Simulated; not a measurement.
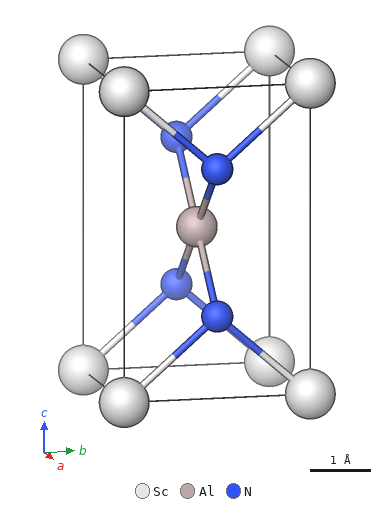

The image is a ball-and-stick drawing of a crystal, viewed slightly off an axis. The lines enclose the simulation cell; boundary atoms appear with their images.

```xyz
4
Lattice="2.9772 0.0000 0.0000 0.0000 3.2413 0.0000 0.0000 0.0000 5.3621" Properties=species:S:1:pos:R:3 pbc="T T T"
Sc    0.0000    0.0000    0.0000
Al    1.4886    1.6207    2.6811
N     0.0000    1.6207    1.4102
N     0.0000    1.6207    3.9519
```

The calculation used DFT PBE, scalar-relativistic, plane waves, PAW, with plane waves up to 420 eV, a 16×14×10 mesh of k-points, Gaussian smearing of 0.1 eV, no spin polarisation.

What does a Bader analysis give?

Answer. Sc +1.68 e; Al +2.31 e; N -2.00 e.

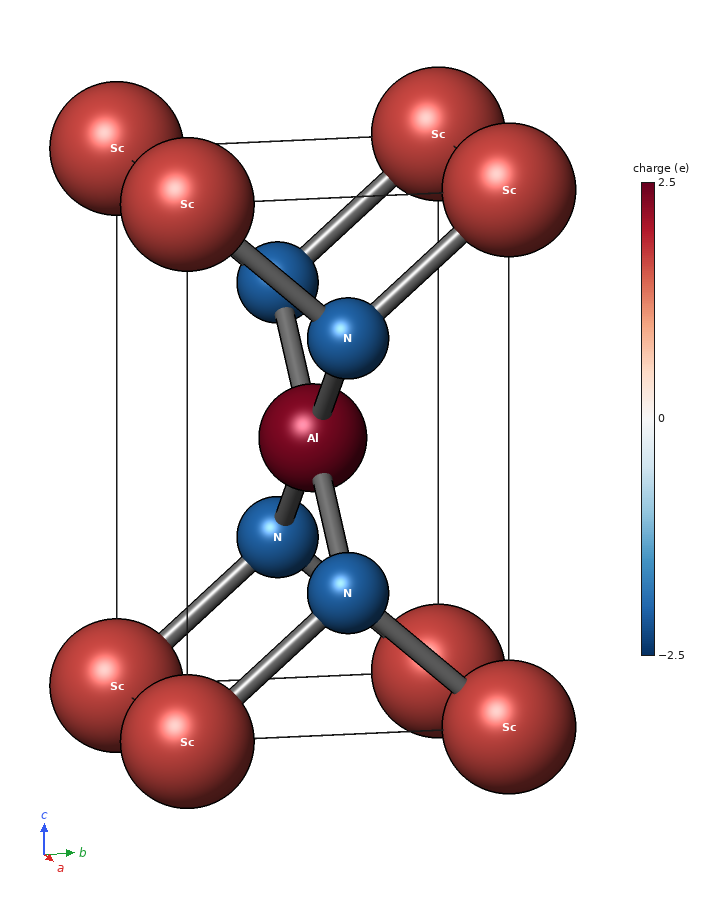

The atoms coloured by those charges.

Its origin is a structure type filled with these elements by a generator (whether the compound takes this form wasn't checked). Earlier steps of the study, as a rule a relaxation of our own, may have changed the cell and positions, so they can lie some per cent off the listed ones. An electronic-structure calculation with the program was run on it.

Run time: the PBE single point behind this (4 atoms in its input) took 69 s on one thread of Arm Neoverse V2, with a peak memory of 0.75 GiB. Command: `dft run input.yaml --threads 1 --pin off --max-ram 2560MiB --backend cpu --events-out ev --progress --plain --runs-dir out`. The host was shared, and the program was a development build.
